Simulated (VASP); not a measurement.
**Geometry relaxation of Ta (part 1 of 3)**

- system: Ta (2 atoms in the cell)
- method: Kohn-Sham DFT of a periodic cell, PBE, VASP PAW PBE potentials, recommended, no spin polarisation (VASP 6.6.1)

The structure was made by a generator; it need not be a known phase. It belongs to a series of runs on one base structure; here: random cell with space group P6/mmm (No. 191).

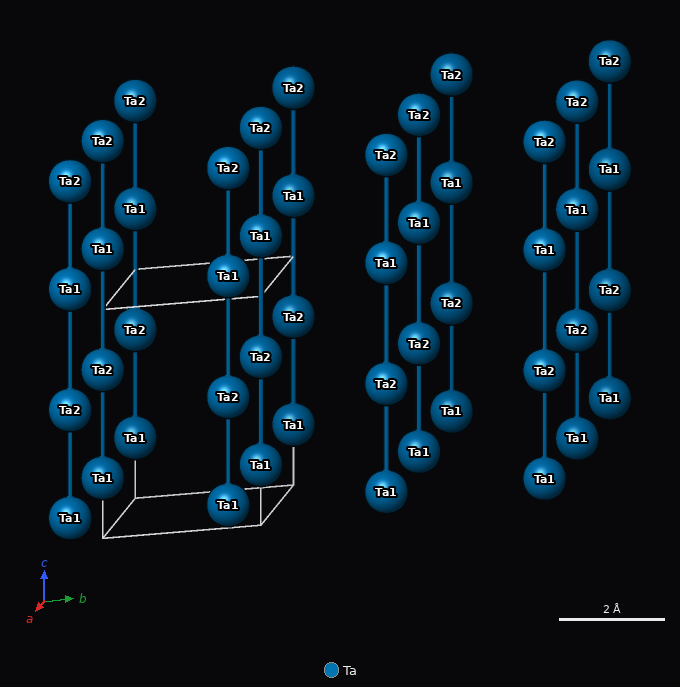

**Figure 1.** The input geometry (ball-and-stick view of the cell of the calculation, repeated 2 × 3 × 2, seen slightly off an axis; atoms are numbered from 1 in the order of the input). Near neighbours in the crystal (not all of them lie inside the picture): Ta has 2 Ta at 2.13 to 2.39 Å.

**Summary**

```tsv
quantity	value
outcome	converged
space group (tolerance 0.01 Å)	P6/mmm (191)
electrons treated	22
free energy	−22.3851 eV
Fermi energy	5.089 eV
gap on the k-point mesh	none (metallic)
pressure	0.08 GPa
final volume	39.34 Å³
largest force (length of the vector) at the end	0.007 eV/Å
final cell	a = 2.877 Å, b = 2.877 Å, c = 5.486 Å, α = 90.00°, β = 90.00°, γ = 120.00°
hardware	1 thread of Intel Xeon (Granite Rapids), 176 GiB of memory available, shared host
wall time	75 s
peak memory	0.19 GiB
```

Spin–orbit coupling is left out, which matters for Ta.

**INCAR**
```
SYSTEM = Ta
PREC = Accurate
ENCUT = 600
EDIFF = 1E-6
ISMEAR = 0
SIGMA = 0.1
LREAL = .False.
LASPH = .True.
NELM = 100
ALGO = Normal
ISIF = 3
LWAVE = .False.
LCHARG = .False.
GGA = PE
IBRION = 2
NSW = 90
EDIFFG = -0.04
```

**KPOINTS**
```
Automatic mesh
0
Gamma
  6 6 4
  0 0 0
```

**POSCAR**
```
Ta
1.0
    3.1998980227      0.0000000000      0.0000000000
   -1.5999490114      2.7711929772      0.0000000000
    0.0000000000      0.0000000000      4.5223261560
Ta
2
Direct
    0.0000000000      0.0000000000      0.2640100000
    0.0000000000      0.0000000000      0.7359900000
```

Run as:
```bash
cat potpaw_PBE.64/Ta_pv/POTCAR > POTCAR
mpirun -np 1 vasp_std > vasp.out
```

**OSZICAR**
```
N       E                     dE             d eps       ncg     rms          rms(c)
DAV:   1     0.178358684024E+03    0.17836E+03   -0.14095E+04   630   0.165E+03
DAV:   2    -0.165798463071E+02   -0.19494E+03   -0.19216E+03   770   0.414E+02
DAV:   3    -0.203967557979E+02   -0.38169E+01   -0.36806E+01   833   0.552E+01
DAV:   4    -0.204289708066E+02   -0.32215E-01   -0.32207E-01   751   0.540E+00
DAV:   5    -0.204294491430E+02   -0.47834E-03   -0.47831E-03   896   0.487E-01    0.217E+01
DAV:   6    -0.198782993700E+02    0.55115E+00   -0.44588E-01   742   0.646E+00    0.117E+01
DAV:   7    -0.196739339077E+02    0.20437E+00   -0.53789E-01   791   0.662E+00    0.910E-01
DAV:   8    -0.196730889299E+02    0.84498E-03   -0.20289E-02   756   0.150E+00    0.362E-01
DAV:   9    -0.196732059394E+02   -0.11701E-03   -0.65096E-04   842   0.238E-01    0.108E-01
DAV:  10    -0.196731853844E+02    0.20555E-04   -0.64662E-05   798   0.641E-02    0.843E-03
DAV:  11    -0.196731822658E+02    0.31186E-05   -0.12650E-05   735   0.314E-02    0.337E-03
DAV:  12    -0.196731817317E+02    0.53411E-06   -0.72660E-07   504   0.843E-03
   1 F= -.19673182E+02 E0= -.19671320E+02  d E =-.196732E+02
       N       E                     dE             d eps       ncg     rms          rms(c)
DAV:   1    -0.770566493777E+02   -0.57383E+02   -0.28367E+03   630   0.510E+02    0.359E+01
DAV:   2    -0.348055809857E+02    0.42251E+02   -0.28430E+02   700   0.126E+02    0.186E+01
DAV:   3    -0.220939356174E+02    0.12712E+02   -0.10834E+02   833   0.665E+01    0.941E+00
DAV:   4    -0.207497904655E+02    0.13441E+01   -0.16304E+01   778   0.321E+01    0.585E+00
DAV:   5    -0.206332341739E+02    0.11656E+00   -0.11208E+00   787   0.671E+00    0.294E+00
DAV:   6    -0.206237824272E+02    0.94517E-02   -0.55003E-01   700   0.607E+00    0.991E-01
DAV:   7    -0.206274371849E+02   -0.36548E-02   -0.17194E-01   728   0.296E+00    0.269E-01
DAV:   8    -0.206259779672E+02    0.14592E-02   -0.86480E-03   742   0.591E-01    0.131E-01
DAV:   9    -0.206385435527E+02   -0.12566E-01   -0.14316E-03   771   0.252E-01    0.535E-02
DAV:  10    -0.206389183544E+02   -0.37480E-03   -0.48211E-03   744   0.101E-01    0.348E-02
DAV:  11    -0.206389357903E+02   -0.17436E-04   -0.22605E-04   714   0.704E-02    0.169E-02
DAV:  12    -0.206389290421E+02    0.67483E-05   -0.34400E-05   693   0.365E-02    0.549E-03
DAV:  13    -0.206389284518E+02    0.59030E-06   -0.14658E-06   665   0.769E-03
   2 F= -.20638928E+02 E0= -.20628784E+02  d E =-.965747E+00
       N       E                     dE             d eps       ncg     rms          rms(c)
DAV:   1    -0.209205620290E+02   -0.28163E+00   -0.12195E+01   630   0.300E+01    0.228E+00
DAV:   2    -0.207449574223E+02    0.17560E+00   -0.62109E-01   630   0.661E+00    0.972E-01
DAV:   3    -0.207048919086E+02    0.40066E-01   -0.15037E-01   707   0.250E+00    0.459E-01
DAV:   4    -0.207054152522E+02   -0.52334E-03   -0.61304E-03   701   0.473E-01    0.379E-01
DAV:   5    -0.207056481323E+02   -0.23288E-03   -0.27532E-04   834   0.114E-01    0.142E-01
DAV:   6    -0.207057012613E+02   -0.53129E-04   -0.92006E-05   721   0.599E-02    0.148E-02
DAV:   7    -0.207057011554E+02    0.10596E-06   -0.66860E-06   765   0.193E-02
   3 F= -.20705701E+02 E0= -.20695756E+02  d E =-.103252E+01
       N       E                     dE             d eps       ncg     rms          rms(c)
DAV:   1    -0.209956777722E+02   -0.28998E+00   -0.12182E+01   630   0.301E+01    0.229E+00
DAV:   2    -0.208192725977E+02    0.17641E+00   -0.59804E-01   630   0.658E+00    0.999E-01
DAV:   3    -0.207791528241E+02    0.40120E-01   -0.16039E-01   700   0.263E+00    0.467E-01
DAV:   4    -0.207796293458E+02   -0.47652E-03   -0.74312E-03   701   0.521E-01    0.376E-01
DAV:   5    -0.207798961176E+02   -0.26677E-03   -0.36215E-04   820   0.115E-01    0.160E-01
DAV:   6    -0.207799712451E+02   -0.75127E-04   -0.89273E-05   714   0.620E-02    0.162E-02
DAV:   7    -0.207799709877E+02    0.25737E-06   -0.65540E-06   744   0.182E-02
   4 F= -.20779971E+02 E0= -.20770624E+02  d E =-.110679E+01
       N       E                     dE             d eps       ncg     rms          rms(c)
DAV:   1    -0.268068873370E+02   -0.60269E+01   -0.40320E+02   630   0.168E+02    0.136E+01
DAV:   2    -0.225265344758E+02    0.42804E+01   -0.23011E+01   686   0.425E+01    0.645E+00
DAV:   3    -0.211094319458E+02    0.14171E+01   -0.58504E+00   708   0.174E+01    0.263E+00
DAV:   4    -0.211163192147E+02   -0.68873E-02   -0.34500E-01   721   0.431E+00    0.188E+00
DAV:   5    -0.211255846561E+02   -0.92654E-02   -0.25106E-02   772   0.122E+00    0.506E-01
DAV:   6    -0.211263314907E+02   -0.74683E-03   -0.31751E-03   700   0.442E-01    0.148E-01
DAV:   7    -0.211263596355E+02   -0.28145E-04   -0.30681E-04   756   0.127E-01    0.657E-02
DAV:   8    -0.211263593252E+02    0.31035E-06   -0.38107E-05   743   0.536E-02    0.129E-02
DAV:   9    -0.211263578566E+02    0.14686E-05   -0.67383E-06   706   0.167E-02    0.517E-03
DAV:  10    -0.211263574378E+02    0.41878E-06   -0.99022E-07   392   0.846E-03
   5 F= -.21126357E+02 E0= -.21116189E+02  d E =-.145318E+01
       N       E                     dE             d eps       ncg     rms          rms(c)
DAV:   1    -0.469836915629E+02   -0.25857E+02   -0.99910E+02   630   0.285E+02    0.273E+01
DAV:   2    -0.265081634743E+02    0.20476E+02   -0.69532E+01   644   0.580E+01    0.136E+01
DAV:   3    -0.205260551500E+02    0.59821E+01   -0.10402E+01   700   0.233E+01    0.246E+00
DAV:   4    -0.204654858148E+02    0.60569E-01   -0.51777E-01   778   0.539E+00    0.231E+00
DAV:   5    -0.204698170716E+02   -0.43313E-02   -0.21837E-02   679   0.105E+00    0.143E+00
DAV:   6    -0.204724473057E+02   -0.26302E-02   -0.22002E-02   679   0.131E+00    0.352E-01
DAV:   7    -0.204708065274E+02    0.16408E-02   -0.70327E-03   658   0.602E-01    0.114E-01
DAV:   8    -0.204704107060E+02    0.39582E-03   -0.87066E-04   673   0.191E-01    0.272E-02
DAV:   9    -0.204704262819E+02   -0.15576E-04   -0.32604E-05   788   0.352E-02    0.281E-02
DAV:  10    -0.204704138725E+02    0.12409E-04   -0.60465E-06   700   0.161E-02    0.161E-02
DAV:  11    -0.204704044344E+02    0.94380E-05   -0.19031E-05   686   0.268E-02    0.375E-03
DAV:  12    -0.204704044981E+02   -0.63621E-07   -0.57306E-07   388   0.463E-03
   6 F= -.20470404E+02 E0= -.20461560E+02  d E =0.655953E+00
       N       E                     dE             d eps       ncg     rms          rms(c)
DAV:   1    -0.315035581730E+02   -0.11033E+02   -0.39496E+02   630   0.201E+02    0.188E+01
DAV:   2    -0.238764022194E+02    0.76272E+01   -0.17515E+01   651   0.362E+01    0.881E+00
DAV:   3    -0.219855880302E+02    0.18908E+01   -0.69749E+00   693   0.188E+01    0.303E+00
DAV:   4    -0.219558694998E+02    0.29719E-01   -0.26810E-01   714   0.374E+00    0.275E+00
DAV:   5    -0.219476350357E+02    0.82345E-02   -0.12168E-02   735   0.764E-01    0.225E+00
DAV:   6    -0.219363170067E+02    0.11318E-01   -0.94251E-02   637   0.188E+00    0.425E-01
DAV:   7    -0.219364679669E+02   -0.15096E-03   -0.43286E-03   728   0.509E-01    0.365E-01
DAV:   8    -0.219358578636E+02    0.61010E-03   -0.26844E-03   658   0.346E-01    0.519E-02
DAV:   9    -0.219358550048E+02    0.28588E-05   -0.13282E-04   707   0.932E-02    0.801E-03
DAV:  10    -0.219358549798E+02    0.24973E-07   -0.35989E-06   655   0.140E-02
   7 F= -.21935855E+02 E0= -.21932506E+02  d E =-.809498E+00
       N       E                     dE             d eps       ncg     rms          rms(c)
DAV:   1    -0.219606703204E+02   -0.24815E-01   -0.10526E+00   630   0.974E+00    0.838E-01
DAV:   2    -0.219428144046E+02    0.17856E-01   -0.34955E-02   686   0.164E+00    0.375E-01
DAV:   3    -0.219377028631E+02    0.51115E-02   -0.12167E-02   707   0.817E-01    0.114E-01
DAV:   4    -0.219377038244E+02   -0.96130E-06   -0.45760E-04   749   0.145E-01    0.109E-01
DAV:   5    -0.219377007424E+02    0.30820E-05   -0.35984E-05   701   0.397E-02    0.317E-02
DAV:   6    -0.219376944582E+02    0.62842E-05   -0.22473E-05   679   0.283E-02    0.939E-03
DAV:   7    -0.219376943628E+02    0.95383E-07   -0.15172E-06   467   0.972E-03
   8 F= -.21937694E+02 E0= -.21934558E+02  d E =-.811337E+00
       N       E                     dE             d eps       ncg     rms          rms(c)
DAV:   1    -0.255463624560E+02   -0.36087E+01   -0.13527E+02   644   0.121E+02    0.141E+01
DAV:   2    -0.229357387082E+02    0.26106E+01   -0.74918E+00   651   0.275E+01    0.531E+00
DAV:   3    -0.222438962200E+02    0.69184E+00   -0.25352E+00   693   0.153E+01    0.233E+00
DAV:   4    -0.222526405542E+02   -0.87443E-02   -0.95122E-02   721   0.250E+00    0.111E+00
DAV:   5    -0.222512391980E+02    0.14014E-02   -0.19101E-02   700   0.130E+00    0.416E-01
DAV:   6    -0.222517945856E+02   -0.55539E-03   -0.24980E-03   765   0.428E-01    0.130E-01
DAV:   7    -0.222518113859E+02   -0.16800E-04   -0.65361E-05   673   0.744E-02    0.366E-02
DAV:   8    -0.222518048127E+02    0.65732E-05   -0.35056E-05   672   0.423E-02    0.964E-03
DAV:   9    -0.222518050421E+02   -0.22940E-06   -0.13424E-06   500   0.103E-02
   9 F= -.22251805E+02 E0= -.22250340E+02  d E =-.314111E+00
       N       E                     dE             d eps       ncg     rms          rms(c)
DAV:   1    -0.223335402859E+02   -0.81735E-01   -0.30256E+00   651   0.197E+01    0.203E+00
DAV:   2    -0.222780000215E+02    0.55540E-01   -0.13479E-01   630   0.371E+00    0.784E-01
DAV:   3    -0.222635073767E+02    0.14493E-01   -0.54655E-02   742   0.217E+00    0.316E-01
DAV:   4    -0.222637473391E+02   -0.23996E-03   -0.12779E-03   714   0.303E-01    0.160E-01
DAV:   5    -0.222637535153E+02   -0.61762E-05   -0.47184E-04   679   0.196E-01    0.621E-02
DAV:   6    -0.222637580571E+02   -0.45418E-05   -0.40843E-05   700   0.457E-02    0.166E-02
DAV:   7    -0.222637580533E+02    0.37844E-08   -0.21440E-06   570   0.108E-02
  10 F= -.22263758E+02 E0= -.22261881E+02  d E =-.326064E+00
       N       E                     dE             d eps       ncg     rms          rms(c)
DAV:   1    -0.219629703754E+02    0.30079E+00   -0.91714E+01   651   0.977E+01    0.298E+00
DAV:   2    -0.223300226524E+02   -0.36705E+00   -0.68197E+00   644   0.242E+01    0.151E+00
DAV:   3    -0.222531920851E+02    0.76831E-01   -0.33172E-01   742   0.475E+00    0.547E-01
DAV:   4    -0.222486924115E+02    0.44997E-02   -0.27991E-02   714   0.121E+00    0.408E-01
DAV:   5    -0.222478313453E+02    0.86107E-03   -0.57794E-03   728   0.605E-01    0.242E-01
DAV:   6    -0.222479048467E+02   -0.73501E-04   -0.48232E-04   686   0.199E-01    0.189E-02
DAV:   7    -0.222478975520E+02    0.72947E-05   -0.43142E-05   700   0.436E-02    0.778E-03
DAV:   8    -0.222478965568E+02    0.99516E-06   -0.33985E-06   686   0.195E-02
  11 F= -.22247897E+02 E0= -.22244152E+02  d E =0.158615E-01
       N       E                     dE             d eps       ncg     rms          rms(c)
DAV:   1    -0.222939431111E+02   -0.46046E-01   -0.23028E+01   651   0.485E+01    0.139E+00
DAV:   2    -0.223894799583E+02   -0.95537E-01   -0.16892E+00   644   0.118E+01    0.828E-01
DAV:   3    -0.223695904840E+02    0.19889E-01   -0.62962E-02   763   0.197E+00    0.381E-01
DAV:   4    -0.223647658106E+02    0.48247E-02   -0.18275E-02   672   0.896E-01    0.217E-01
DAV:   5    -0.223645864160E+02    0.17939E-03   -0.33608E-03   735   0.448E-01    0.123E-01
DAV:   6    -0.223645998115E+02   -0.13396E-04   -0.11857E-04   693   0.950E-02    0.738E-02
DAV:   7    -0.223645834270E+02    0.16385E-04   -0.13717E-04   658   0.880E-02    0.823E-03
DAV:   8    -0.223645833948E+02    0.32232E-07   -0.68021E-06   707   0.235E-02
  12 F= -.22364583E+02 E0= -.22364002E+02  d E =-.100825E+00
       N       E                     dE             d eps       ncg     rms          rms(c)
DAV:   1    -0.228363967885E+02   -0.47181E+00   -0.15937E+01   637   0.465E+01    0.504E+00
DAV:   2    -0.224510580697E+02    0.38534E+00   -0.65493E-01   644   0.798E+00    0.191E+00
DAV:   3    -0.223630029988E+02    0.88055E-01   -0.32926E-01   743   0.525E+00    0.727E-01
DAV:   4    -0.223641388450E+02   -0.11358E-02   -0.58844E-03   679   0.652E-01    0.422E-01
DAV:   5    -0.223643460484E+02   -0.20720E-03   -0.24104E-03   714   0.424E-01    0.148E-01
DAV:   6    -0.223643869376E+02   -0.40889E-04   -0.19065E-04   707   0.104E-01    0.295E-02
DAV:   7    -0.223643887489E+02   -0.18113E-05   -0.44909E-06   723   0.163E-02    0.555E-03
DAV:   8    -0.223643883080E+02    0.44094E-06   -0.22530E-07   329   0.384E-03
  13 F= -.22364388E+02 E0= -.22363978E+02  d E =0.195087E-03
       N       E                     dE             d eps       ncg     rms          rms(c)
DAV:   1    -0.225007721545E+02   -0.13638E+00   -0.39257E+00   637   0.225E+01    0.256E+00
DAV:   2    -0.224082988511E+02    0.92473E-01   -0.16366E-01   658   0.402E+00    0.983E-01
DAV:   3    -0.223840872929E+02    0.24212E-01   -0.85773E-02   729   0.274E+00    0.406E-01
DAV:   4    -0.223845008668E+02   -0.41357E-03   -0.19673E-03   686   0.379E-01    0.145E-01
DAV:   5    -0.223844295044E+02    0.71362E-04   -0.11553E-03   672   0.317E-01    0.672E-02
DAV:   6    -0.223844304000E+02   -0.89560E-06   -0.79535E-05   686   0.786E-02    0.119E-02
DAV:   7    -0.223844307296E+02   -0.32962E-06   -0.18361E-06   579   0.114E-02
  14 F= -.22384431E+02 E0= -.22384081E+02  d E =-.198473E-01
       N       E                     dE             d eps       ncg     rms          rms(c)
DAV:   1    -0.223844722552E+02   -0.41855E-04   -0.14942E-03   637   0.444E-01    0.504E-02
DAV:   2    -0.223844364754E+02    0.35780E-04   -0.61194E-05   644   0.779E-02    0.194E-02
DAV:   3    -0.223844275691E+02    0.89063E-05   -0.33205E-05   743   0.535E-02    0.778E-03
DAV:   4    -0.223844281389E+02   -0.56980E-06   -0.65735E-07   351   0.744E-03
  15 F= -.22384428E+02 E0= -.22384076E+02  d E =-.198447E-01
       N       E                     dE             d eps       ncg     rms          rms(c)
DAV:   1    -0.223841330205E+02    0.29455E-03   -0.15300E-01   665   0.396E+00    0.624E-02
DAV:   2    -0.223851156361E+02   -0.98262E-03   -0.10532E-02   630   0.960E-01    0.351E-02
DAV:   3    -0.223851000579E+02    0.15578E-04   -0.20941E-04   784   0.117E-01    0.213E-02
DAV:   4    -0.223850954571E+02    0.46009E-05   -0.79043E-05   658   0.629E-02    0.695E-03
DAV:   5    -0.223850956923E+02   -0.23521E-06   -0.54601E-06   692   0.205E-02
  16 F= -.22385096E+02 E0= -.22384750E+02  d E =-.667553E-03
```

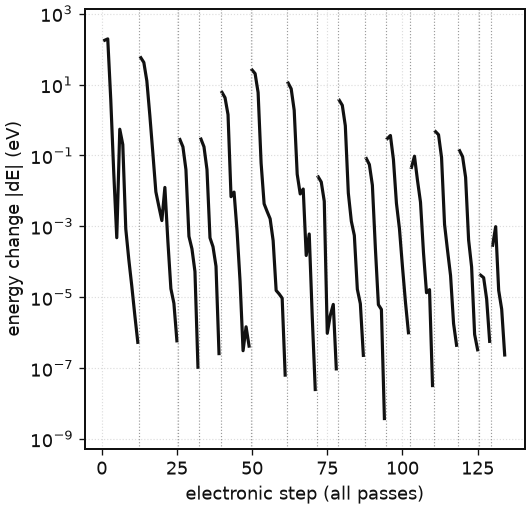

**Figure 2.** Convergence of the self-consistent field: energy change |dE| against the electronic step. Each stretch between dotted lines is the SCF of one geometry step of a relaxation. The 16 ionic steps take 4 to 13 electronic steps each. The density is held fixed in the first few steps, and dE rises again when its update begins.

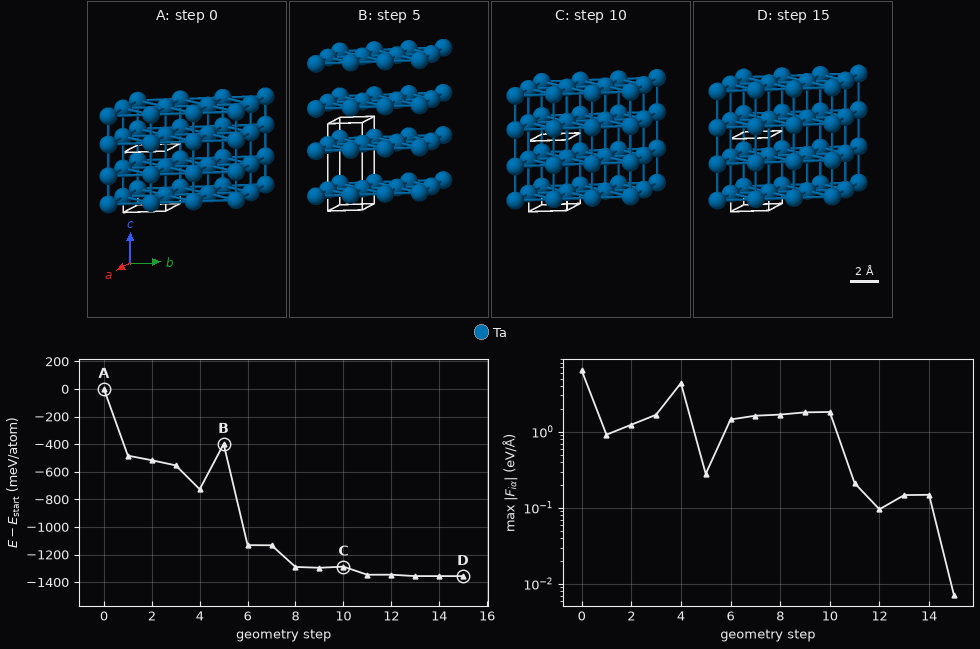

**Figure 3.** Frames of the relaxation (ball-and-stick view of the cell of the calculation, repeated 2 × 3 × 2, seen slightly off an axis) above the curves, on which the letters mark them (steps are counted from 0).
